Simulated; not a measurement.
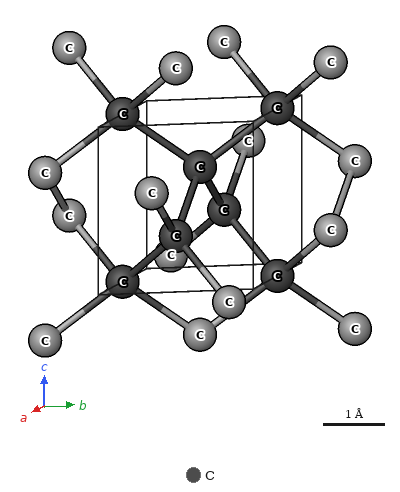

**Figure 1.** The structure as given in the input (ball-and-stick view of the cell of the calculation, seen slightly off an axis; neighbours outside the cell are drawn fainter). Near neighbours in the crystal (not all of them lie inside the picture): C has 4 C at 1.60 Å.

# Geometry relaxation, with input and output: C

C (P6₄22, 3 atoms in the cell), computed with DFT PBE, scalar-relativistic, plane waves, PAW, no spin polarisation.

The structure was made by a generator, so it may or may not be a known phase.

## Input
```yaml
crystal:
  lattice:
    - [2.605096641, 0.0, 0.0]
    - [-1.3025483205, 2.2560798704, 0.0]
    - [0.0, 0.0, 2.8000312838]
  atoms:
    - { symbol: C, position: [0.0, 0.5, 0.3333333333] }
    - { symbol: C, position: [0.5, 0.5, 0.6666666667] }
    - { symbol: C, position: [0.5, 0.0, 0.0] }
basis:
  ecutwfc: 420
kpoints:
  mp_grid: { grid: [12, 12, 10] }
hamiltonian:
  xc: pbe
scf:
  occupations: { method: gaussian, width: 0.02 }
output:
  forces: true
  stress: true
  eigenvalues: true
  write_density: true
  write_potential: true
  elf: true
  volumetric_format: npy
relax:
  adjacent_minimum: "off"
  f_tol: 0.01
  max_steps: 80
  cell: { stress_tol: 0.05 }
```

Command:
```bash
dft run input.yaml --threads 1 --pin off --max-ram 2048MiB --backend cpu --events-out ev --progress --plain --runs-dir out
```

## Log
```
Engine: dft, x86_64-unknown-linux-gnu
Pseudopotentials: kind: paw
Pseudopotential: C, paw, valence charge 4, recommended cutoff 420 eV (normal), C.paw
Functional definition: PBE
  parameter kappa = 0.804
  parameter beta = 0.06672455060314922
  exchange = pbe_x(kappa = kappa, mu = beta*pi^2/3)
  correlation = pbe_c(beta = beta)
Crystal: 3 atoms, lattice volume = 16.457 Å³
Basis set: ecut = 420 eV, 327 PW (Γ), exchange–correlation on 36×36×40 points (8 copies of the dense FFT grid, shifted against one another)
Bands: 10, of which v1, the nominal top of the filled ones, is band 6 counted from 1 (5 counted from 0)
Symmetry: 12 space group operations
Space group: P6422 (ITA 181), of the structure as read, at distance tolerance 2.5e-5 Å
k-points: 114 of 1440 (time reversal used)
Non-local potential: C, projectors of the file, l = 0: 2, l = 1: 2, l = 2: 1
PAW form: soft (Blöchl's): semilocal exchange-correlation on the pseudo side does not see the compensation charge
PAW one-centre angular grid: C, 110 points (default); XC on 64 Gauss nodes
Initial density: superposition of atomic densities (neutral atoms: chi_scale 0, normalization atom), corrected by the library's trained network
Initial wavefunctions: pseudopotential atomic-orbital guess
Functional: x = pbe(κ = 0.804, μ = 0.2195149727645171), c = pbe(β = 0.06672455060314922)
SCF iter   1: F=—  HF=-749.071881 eV  |F-HF|=—  |Δ(HF+E_count)|=         —  Δρ=5.77e-3  dr2=2.73e-3  ethr=1.77e-3  ⟨swp⟩=5.4  Hψ=6692  notcnv=0
preconditioner: auto → none  [insulator: Δε(μ)=1.947 eV  Ē_g=16.335 eV  σ=0.020 eV  W_gap=1.00  n_scr=2 (ndim 8)  ℏωp=31.7 eV  f_vac=0.000  D(μ)=0.00/eV (n_scr^D=0)  ε∞_Penn≈4.8]
SCF iter   2: F=—  HF=-749.071257 eV  |F-HF|=—  |Δ(HF+E_count)|=   6.24e-4  Δρ=2.48e-3  dr2=4.23e-4  ethr=2.28e-5  ⟨swp⟩=2.9  Hψ=2913  notcnv=0
SCF iter   3: F=—  HF=-749.071260 eV  |F-HF|=—  |Δ(HF+E_count)|=   3.44e-6  Δρ=2.89e-4  dr2=2.41e-6  ethr=3.52e-6  ⟨swp⟩=2.0  Hψ=1824  notcnv=0
SCF iter   4: F=—  HF=-749.071258 eV  |F-HF|=—  |Δ(HF+E_count)|=   2.68e-6  Δρ=5.04e-5  dr2=8.46e-8  ethr=2.01e-8  ⟨swp⟩=2.4  Hψ=1856  notcnv=0
iter 5 did not close the SCF: its close was put off for the readings that it lacked (scf_convergence_deferred on its scf_iter line)
SCF iter   5: F=-749.071258 eV  HF=-749.071258 eV  |F-HF|=1.85e-11  |Δ(HF+E_count)|=   1.42e-7  Δρ=1.63e-6  dr2=1.71e-10  ethr=7.05e-10  ⟨swp⟩=2.3  Hψ=1767  notcnv=0
SCF iter   6: F=-749.071258 eV  HF=-749.071258 eV  |F-HF|=0.00e0  |Δ(HF+E_count)|=  1.25e-11  Δρ=1.06e-7  dr2=1.23e-12  ethr=1.43e-12  ⟨swp⟩=3.9  Hψ=5034  notcnv=0
SCF 1 converged in 6 iterations: F = -749.071258 eV  dr2 = 1.23e-12
  greatest PAW one-centre occupation: 0.643 electrons in one spin orbital (limit 2), on the C atom at site 2 (counted from 0), in its partial waves of l = 0
relax step   1: F+E_penalty+E_count = -749.07125774 eV  Δ(F+E_penalty+E_count) = +0.000e0 eV  max|allowed force component| = 4.194e-16 eV/Å  Δτ_max = 0.0000 Å  P = +0.137 GPa  Ω = 16.457 Å³  (6 SCF iters, accepted)
Crystal: 3 atoms, lattice volume = 16.460 Å³
Initial density: handed on by an earlier stage of this run
Initial wavefunctions: those handed on with the density
iter 1 solved again at ethr=1.96e-9 eV; its pass at ethr=3.10e-3 eV (dr2=2.36e-7 eV) is discarded
SCF iter   1: F=—  HF=-749.071249 eV  |F-HF|=—  |Δ(HF+E_count)|=         —  Δρ=4.29e-5  dr2=2.22e-7  ethr=1.96e-9  ⟨swp⟩=1.0  Hψ=8051  notcnv=0
preconditioner: auto → none  [insulator: Δε(μ)=1.939 eV  Ē_g=16.337 eV  σ=0.020 eV  W_gap=1.00  n_scr=2 (ndim 8)  ℏωp=31.7 eV  f_vac=0.000  D(μ)=0.00/eV (n_scr^D=0)  ε∞_Penn≈4.8]
iter 2 did not close the SCF: its close was put off for the readings that it lacked (scf_convergence_deferred on its scf_iter line)
SCF iter   2: F=-749.071239 eV  HF=-749.071239 eV  |F-HF|=1.20e-8  |Δ(HF+E_count)|=   9.57e-6  Δρ=1.78e-5  dr2=3.70e-8  ethr=1.85e-9  ⟨swp⟩=1.1  Hψ=1188  notcnv=0
iter 3 did not close the SCF: its close was put off for the readings that it lacked (scf_convergence_deferred on its scf_iter line)
SCF iter   3: F=-749.071239 eV  HF=-749.071239 eV  |F-HF|=9.31e-11  |Δ(HF+E_count)|=   9.48e-9  Δρ=1.39e-6  dr2=1.49e-10  ethr=3.09e-10  ⟨swp⟩=2.0  Hψ=1827  notcnv=0
iter 4 did not close the SCF: its close was put off for the readings that it lacked (scf_convergence_deferred on its scf_iter line)
SCF iter   4: F=-749.071239 eV  HF=-749.071239 eV  |F-HF|=6.82e-13  |Δ(HF+E_count)|=  1.00e-10  Δρ=2.05e-7  dr2=2.21e-12  ethr=1.24e-12  ⟨swp⟩=2.0  Hψ=1824  notcnv=0
iter 5 did not close the SCF: its close was put off for the readings that it lacked (scf_convergence_deferred on its scf_iter line)
SCF iter   5: F=-749.071239 eV  HF=-749.071239 eV  |F-HF|=2.27e-13  |Δ(HF+E_count)|=  1.14e-12  Δρ=1.37e-8  dr2=8.60e-15  ethr=1.00e-12  ⟨swp⟩=1.0  Hψ=1140  notcnv=0
SCF iter   6: F=-749.071239 eV  HF=-749.071239 eV  |F-HF|=0.00e0  |Δ(HF+E_count)|=  2.27e-13  Δρ=3.46e-9  dr2=1.51e-15  ethr=1.00e-12  ⟨swp⟩=2.9  Hψ=3665  notcnv=0
SCF 2 converged in 6 iterations: F = -749.071239 eV  dr2 = 1.51e-15
  greatest PAW one-centre occupation: 0.643 electrons in one spin orbital (limit 2), on the C atom at site 0 (counted from 0), in its partial waves of l = 0
relax step   2: F+E_penalty+E_count = -749.07123917 eV  Δ(F+E_penalty+E_count) = +1.857e-5 eV  max|allowed force component| = 6.661e-16 eV/Å  Δτ_max = 0.0000 Å  P = +0.055 GPa  Ω = 16.460 Å³  energy of the carried Pulay correction = -2.039e-5 eV  (6 SCF iters, accepted)
Crystal: 3 atoms, lattice volume = 16.462 Å³
iter 1 solved again at ethr=9.55e-10 eV; its pass at ethr=3.10e-3 eV (dr2=1.15e-7 eV) is discarded
SCF iter   1: F=—  HF=-749.071235 eV  |F-HF|=—  |Δ(HF+E_count)|=         —  Δρ=3.01e-5  dr2=1.07e-7  ethr=9.55e-10  ⟨swp⟩=1.2  Hψ=8133  notcnv=0
preconditioner: auto → none  [insulator: Δε(μ)=1.940 eV  Ē_g=16.335 eV  σ=0.020 eV  W_gap=1.00  n_scr=2 (ndim 8)  ℏωp=31.7 eV  f_vac=0.000  D(μ)=0.00/eV (n_scr^D=0)  ε∞_Penn≈4.8]
SCF iter   2: F=—  HF=-749.071225 eV  |F-HF|=—  |Δ(HF+E_count)|=   9.55e-6  Δρ=1.25e-5  dr2=1.80e-8  ethr=8.88e-10  ⟨swp⟩=1.1  Hψ=1213  notcnv=0
iter 3 did not close the SCF: its close was put off for the readings that it lacked (scf_convergence_deferred on its scf_iter line)
SCF iter   3: F=-749.071225 eV  HF=-749.071225 eV  |F-HF|=4.55e-11  |Δ(HF+E_count)|=   4.45e-9  Δρ=9.60e-7  dr2=6.36e-11  ethr=1.50e-10  ⟨swp⟩=2.0  Hψ=1829  notcnv=0
iter 4 did not close the SCF: its close was put off for the readings that it lacked (scf_convergence_deferred on its scf_iter line)
SCF iter   4: F=-749.071225 eV  HF=-749.071225 eV  |F-HF|=3.41e-13  |Δ(HF+E_count)|=  4.64e-11  Δρ=1.20e-7  dr2=8.05e-13  ethr=1.00e-12  ⟨swp⟩=1.0  Hψ=1155  notcnv=0
iter 5 did not close the SCF: its close was put off for the readings that it lacked (scf_convergence_deferred on its scf_iter line)
SCF iter   5: F=-749.071225 eV  HF=-749.071225 eV  |F-HF|=1.14e-13  |Δ(HF+E_count)|=  3.41e-13  Δρ=1.19e-8  dr2=5.52e-15  ethr=1.00e-12  ⟨swp⟩=1.0  Hψ=1140  notcnv=0
iter 6 did not close the SCF: its close was put off for the readings that it lacked (scf_convergence_deferred on its scf_iter line)
SCF iter   6: F=-749.071225 eV  HF=-749.071225 eV  |F-HF|=2.27e-13  |Δ(HF+E_count)|=  1.14e-13  Δρ=2.11e-9  dr2=6.47e-16  ethr=1.00e-12  ⟨swp⟩=1.0  Hψ=1140  notcnv=0
SCF iter   7: F=-749.071225 eV  HF=-749.071225 eV  |F-HF|=0.00e0  |Δ(HF+E_count)|=    0.00e0  Δρ=3.93e-10  dr2=1.58e-17  ethr=1.00e-12  ⟨swp⟩=2.2  Hψ=3278  notcnv=0
SCF 3 converged in 7 iterations: F = -749.071225 eV  dr2 = 1.58e-17
relax step   3: F+E_penalty+E_count = -749.07122526 eV  Δ(F+E_penalty+E_count) = +1.391e-5 eV  max|allowed force component| = 3.454e-16 eV/Å  Δτ_max = 0.0000 Å  P = -0.005 GPa  Ω = 16.462 Å³  energy of the carried Pulay correction = -3.467e-5 eV  (7 SCF iters, accepted)
Initial wavefunctions: pseudopotential atomic-orbital guess (no wavefunctions were taken with the density)
iter 1 solved again at ethr=2.34e-8 eV; its pass at ethr=3.10e-3 eV (dr2=2.81e-6 eV) is discarded
SCF iter   1: F=—  HF=-749.071275 eV  |F-HF|=—  |Δ(HF+E_count)|=         —  Δρ=3.40e-6  dr2=2.68e-10  ethr=2.34e-8  ⟨swp⟩=3.2  Hψ=10226  notcnv=0
SCF iter   2: F=—  HF=-749.071265 eV  |F-HF|=—  |Δ(HF+E_count)|=   1.04e-5  Δρ=1.65e-6  dr2=5.43e-11  ethr=2.23e-12  ⟨swp⟩=2.8  Hψ=2039  notcnv=0
iter 3 did not close the SCF: its close was put off for the readings that it lacked (scf_convergence_deferred on its scf_iter line)
SCF iter   3: F=-749.071265 eV  HF=-749.071265 eV  |F-HF|=2.16e-12  |Δ(HF+E_count)|=  1.56e-10  Δρ=1.73e-7  dr2=6.67e-13  ethr=1.00e-12  ⟨swp⟩=2.0  Hψ=1824  notcnv=0
iter 4 did not close the SCF: its close was put off for the readings that it lacked (scf_convergence_deferred on its scf_iter line)
SCF iter   4: F=-749.071265 eV  HF=-749.071265 eV  |F-HF|=2.27e-13  |Δ(HF+E_count)|=  1.82e-12  Δρ=2.84e-8  dr2=2.23e-14  ethr=1.00e-12  ⟨swp⟩=1.0  Hψ=1140  notcnv=0
iter 5 did not close the SCF: its close was put off for the readings that it lacked (scf_convergence_deferred on its scf_iter line)
SCF iter   5: F=-749.071265 eV  HF=-749.071265 eV  |F-HF|=2.27e-13  |Δ(HF+E_count)|=    0.00e0  Δρ=4.55e-9  dr2=5.62e-16  ethr=1.00e-12  ⟨swp⟩=1.0  Hψ=1140  notcnv=0
iter 6 did not close the SCF: its close was put off for the readings that it lacked (scf_convergence_deferred on its scf_iter line)
SCF iter   6: F=-749.071265 eV  HF=-749.071265 eV  |F-HF|=1.14e-13  |Δ(HF+E_count)|=  3.41e-13  Δρ=7.65e-10  dr2=1.46e-17  ethr=1.00e-12  ⟨swp⟩=1.0  Hψ=1140  notcnv=0
SCF iter   7: F=-749.071265 eV  HF=-749.071265 eV  |F-HF|=0.00e0  |Δ(HF+E_count)|=  3.41e-13  Δρ=1.25e-10  dr2=4.78e-19  ethr=1.00e-12  ⟨swp⟩=1.8  Hψ=2884  notcnv=0
SCF 4 converged in 7 iterations: F = -749.071265 eV  dr2 = 4.78e-19
relax step   4: F+E_penalty+E_count = -749.07126494 eV  Δ(F+E_penalty+E_count) = -3.968e-5 eV  max|allowed force component| = 4.194e-16 eV/Å  Δτ_max = 0.0000 Å  P = -0.001 GPa  Ω = 16.462 Å³  stress off target by 1.95e-2 GPa  SCF on the basis re-selected at this cell (its energy is not comparable with the rows above)  (7 SCF iters)
```

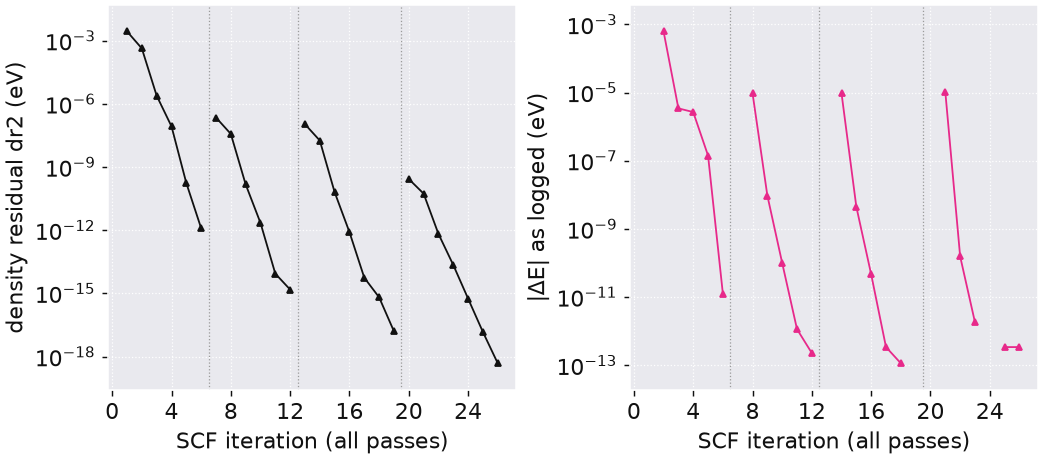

**Figure 2.** Convergence of the self-consistent field: density residual dr2 and size of the energy change against the SCF iteration. The dotted lines part the SCF passes of the relaxation: geometry steps, rejected trials and re-solves on a re-selected basis. The passes take 6, 6, 7 and 7 iterations.

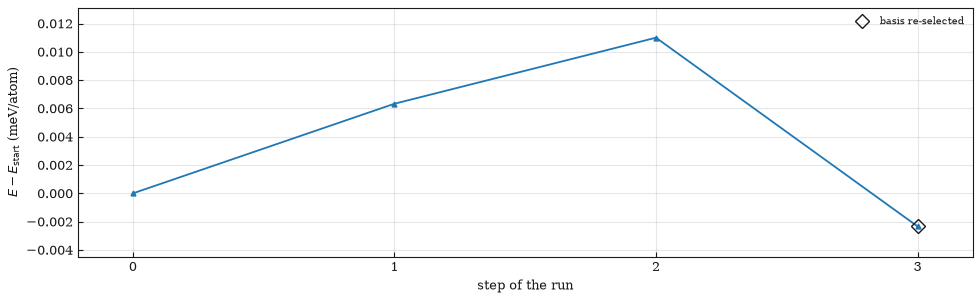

**Figure 3.** Progress of the relaxation, step by step (the first geometry is step 0 here and step 1 in the log). No atom moves by more than 0.005 Å. The lattice vectors keep their values. The space group stays P6_422 (No. 181). The energy rises by next to nothing (0.0 meV per atom) in 2 geometry steps. All forces vanish by symmetry, so only the cell relaxes. Pressure: 0.14 GPa at the start and 0.00 GPa at the end. A last SCF at the same geometry on a re-selected plane-wave basis shifts the energy by next to nothing (0.0 meV per atom). (Atoms are counted from 1 in the order of the input.)

```
basis re-selected at this cell: Δ(F+E_penalty+E_count) = -3.968e-5 eV, ΔP = +0.004 GPa vs the last step (what re-selecting the basis moved, of the pressure what is left beyond the Pulay correction that the steps carried, after the strain that the cell walked since its last selection, with what the two solves' SCF thresholds leave and, on support functions, any second-order correction that the steps lacked; it is no measure of the basis error at this ecutwfc). This SCF's stress stands 1.95e-2 GPa from its target on what of the cell is left free (relax.cell.stress_tol is 5.00e-2 GPa) and its largest allowed force component is 4.19e-16 eV/Å (relax.f_tol is 1.00e-2 eV/Å): within both
SCF converged after 7 iterations
Free energy (F): -749.071265 eV
Harris-Foulkes:  -749.071265 eV  (|F-HF|=0.00e0)
Internal energy: -749.071265 eV  (E = F + TS)
E sigma→0 (E₀):  -749.071265 eV
Fermi energy:    15.618802 eV
--- Per-component energies (eV) ---
  E_band       = 64.073897
  E_kinetic    = 271.443416
  E_local      = -143.588012  (includes V_loc(G=0)·N_el)
  E_nonlocal   = 79.839366
  E_hartree    = 27.664516
  E_xc         = -145.126919
  E_vxc        = -180.193418  (∫ρ·V_xc dr)
  E_paw        = -296.691522  (= ΣΔE_a)
  E_vpaw       = -18.756513  (= ΣTr[D̂ρ^β])
  E_aug_tail   = 0.000025  (compensation charges beyond the density's cutoff)
  E_ewald      = -542.612135
  E_smearing   = -0.000000  (= −TS)
  E_closure    = -0.000000  (closes the sum)
  Σ components = -749.071265   (vs F -749.071265, Δ=0.00e0)
--- Forces (eV/Å), atoms counted from 1 ---
  atom   1  C      0.00000000     0.00000000    -0.00000000
  atom   2  C     -0.00000000    -0.00000000     0.00000000
  atom   3  C     -0.00000000    -0.00000000     0.00000000
  max |Σ_I F_I| component: 1.94e-16 eV/Å
--- Stress (GPa, compression-positive) ---
        0.008215       0.000000      -0.000000
       -0.000000       0.008215      -0.000000
       -0.000000      -0.000000      -0.019480
  P = ⅓ Tr σ = -0.0010 GPa (-0.010 kbar)
--- Band table (eV; the first three rows and the last of 114) ---
  k-point 0: bands = ["-7.8106", "6.6078", "6.6078", "8.0695", "12.7728", "12.7728", "21.4731", "21.4731", "24.0216", "24.3845"]
  k-point 1: bands = ["-7.6559", "4.1335", "8.2229", "9.0620", "12.7012", "12.9577", "21.1574", "22.0256", "22.3429", "23.8759"]
  k-point 2: bands = ["-7.1925", "1.7727", "8.6768", "11.3015", "12.7467", "13.1623", "20.4497", "21.0743", "22.7276", "23.4940"]
  k-point 113: bands = ["2.1564", "2.4706", "2.4706", "2.7873", "6.6060", "6.6060", "23.3759", "25.0698", "25.0698", "25.3107"]
--- Relaxed structure (3 steps of the walk, 3 accepted, 1 SCFs on fresh bases) ---
  F+E_penalty+E_count = -749.07126494 eV   max|allowed force component| = 4.194e-16 eV/Å   (the final SCF, on the basis selected at the relaxed cell)
  cell:  # Å, volume = 16.4620 Å³
    - [2.605368315803078, 0.0, -2.8354703710797496e-34]
    - [-1.302684157901539, 2.256315147700543, 1.4177351855398748e-34]
    - [2.7384622403633035e-34, -1.766749832492454e-35, 2.800355171671686]
  atoms:
    - { symbol: C, position: [2.7755575615628914e-17, 0.5, 0.33333333333333326] }
    - { symbol: C, position: [0.5, 0.5, 0.6666666666666665] }
    - { symbol: C, position: [0.49999999999999994, 1.7784627678442996e-35, 3.056997502579491e-35] }
```

## Trajectory as extended XYZ (Å, eV, eV/Å), 4 frames, from step=1 to step=4
```
3
Lattice="2.6051 0.0000 0.0000 -1.3025 2.2561 0.0000 0.0000 0.0000 2.8000" Properties=species:S:1:pos:R:3:forces:R:3 step=1 energy=-749.07126 pressure_GPa=0.14
C    -0.6513    1.1280    0.9333    0.0000   0.0000   0.0000
C     0.6513    1.1280    1.8667    0.0000   0.0000   0.0000
C     1.3025    0.0000    0.0000    0.0000   0.0000   0.0000
3
Lattice="2.6053 0.0000 0.0000 -1.3026 2.2563 0.0000 0.0000 0.0000 2.8001" Properties=species:S:1:pos:R:3:forces:R:3 step=2 energy=-749.07124 pressure_GPa=0.06
C    -0.6513    1.1281    0.9334    0.0000   0.0000   0.0000
C     0.6513    1.1281    1.8667    0.0000   0.0000   0.0000
C     1.3026    0.0000    0.0000    0.0000   0.0000   0.0000
3
Lattice="2.6054 0.0000 0.0000 -1.3027 2.2563 0.0000 0.0000 0.0000 2.8004" Properties=species:S:1:pos:R:3:forces:R:3 step=3 energy=-749.07123 pressure_GPa=-0.00
C    -0.6513    1.1282    0.9335    0.0000   0.0000   0.0000
C     0.6513    1.1282    1.8669    0.0000   0.0000   0.0000
C     1.3027    0.0000    0.0000    0.0000   0.0000   0.0000
3
Lattice="2.6054 0.0000 0.0000 -1.3027 2.2563 0.0000 0.0000 0.0000 2.8004" Properties=species:S:1:pos:R:3:forces:R:3 step=4 energy=-749.07127 pressure_GPa=-0.00
C    -0.6513    1.1282    0.9335    0.0000   0.0000   0.0000
C     0.6513    1.1282    1.8669    0.0000   0.0000   0.0000
C     1.3027    0.0000    0.0000    0.0000   0.0000   0.0000
```

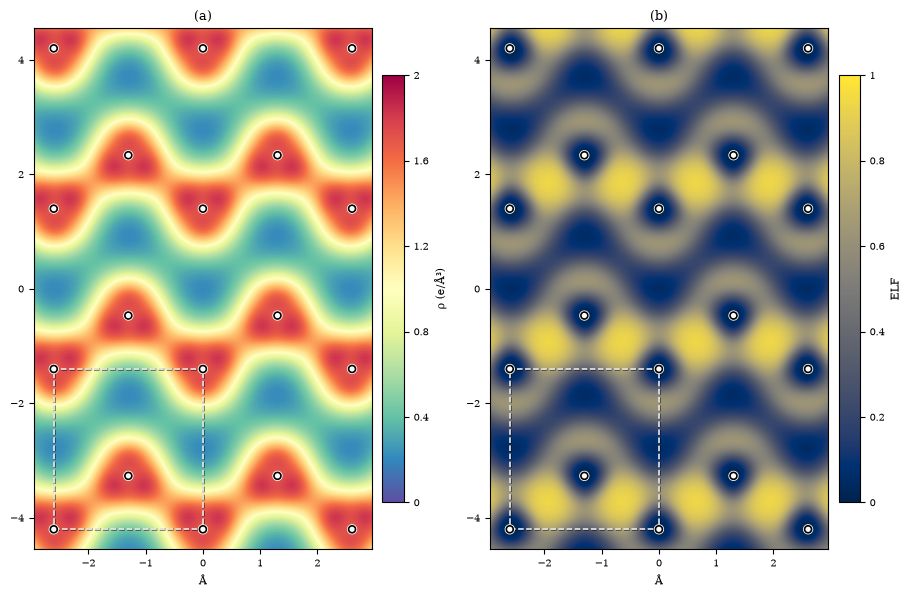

**Figure 4.** (a) valence pseudo-density; (b) electron localisation function on the (100) plane of the conventional cell. Circles mark the nuclei in the plane (C). Atoms in the plane: C. C–C (1.60 Å): ρ is about 1.4 e/Å³ halfway; the ELF peaks at about 0.95 between the atoms, which marks a covalent bond. Away from the nuclei the density in this plane falls to 0.21 e/Å³ at its lowest. The fields are those of the smooth PAW valence density.

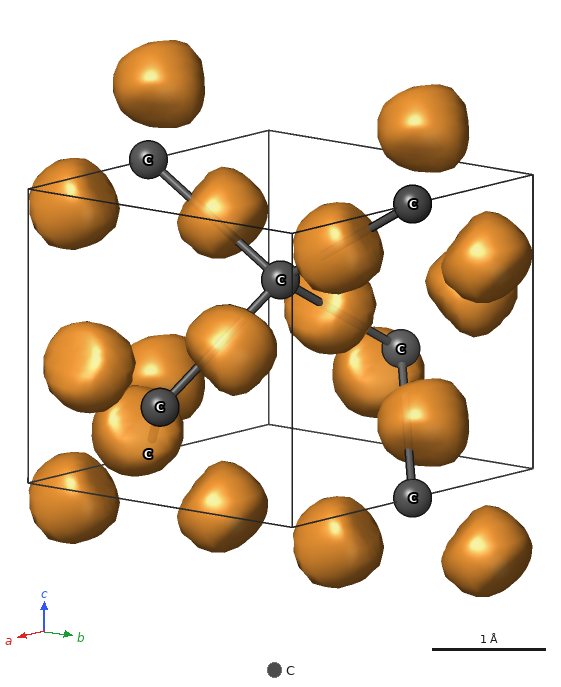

**Figure 5.** Isosurface of the electron localisation function at 0.8 (orange), seen at an oblique angle. Only the valence region is drawn (cores and ρ < 0.01 e/Å³ removed). Sticks mark near contacts. The outline is the cell set on symmetry axes. Values along some short contacts:

## Key numbers

| quantity | value |
| --- | --- |
| outcome | converged |
| space group (tolerance 0.01 Å) | P6₄22 (181) |
| electrons treated | 12 |
| free energy | −749.0713 eV |
| Fermi energy | 15.619 eV |
| gap on the k-point mesh | 1.94 eV |
| pressure | 0.00 GPa |
| final volume | 16.46 Å³ |
| largest force (length of the vector) at the end | under 0.001 eV/Å |
| final cell | a = 2.605 Å, b = 2.605 Å, c = 2.800 Å, α = 90.00°, β = 90.00°, γ = 120.00° |
| hardware | 1 thread of Intel Xeon (Sapphire Rapids), 192 GiB of memory available, shared host |
| wall time | 7.5 s |
| peak memory | 0.34 GiB |
